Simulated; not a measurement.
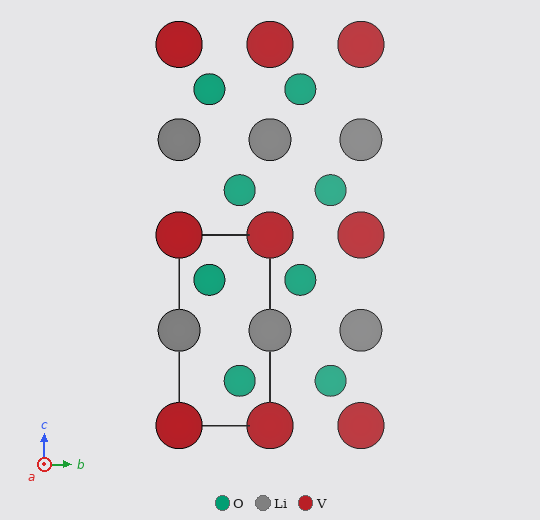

Projection along an edge of the hexagonal mesh, stacking direction c upwards. Every atom sits on one of the three columns of the mesh; call them A, B, C in the order in which they first turn up. The sequence starts with the first layer at or above the cell's origin.

LiVO2: the end point of a relaxation (final pressure about -3 GPa) with DFT, PAW plane waves, pbe; the starting structure was generated, so it need not be a known form of this composition.

### Read off the stacking sequence over one period.

V(A) – O(B) – Li(A) – O(C) (four layers in 5.11 Å).

### How are the O layers alone stacked?

O layers alone: BC, the hexagonal close-packed type.

### Which positions between or in the O layers do the other atoms fill?

Li: one octahedral site; V: one octahedral site in each hexagonal cell.

### What short polytype symbol fits?

Polytype symbol O1, Delmas's symbol (site of Li and number of slabs in the repeat).

Heights of the layers:

| layer | atoms (column) | height (Å) | to next (Å) |
| --- | --- | --- | --- |
| 1 | V(A) | 0.00 | 1.20 |
| 2 | O(B) | 1.20 | 1.35 |
| 3 | Li(A) | 2.56 | 1.35 |
| 4 | O(C) | 3.91 | 1.20 |

Timing: the run behind this (4 atoms in its input) took 12 s of wall time on 2 threads of Intel Xeon 6975P-C (Granite Rapids). Launch command: `dft run input.yaml --threads 2 --pin off --max-ram 3584MiB --backend cpu --events-out ev --progress --plain --runs-dir out`. The host was shared with other jobs. The program was a development build.
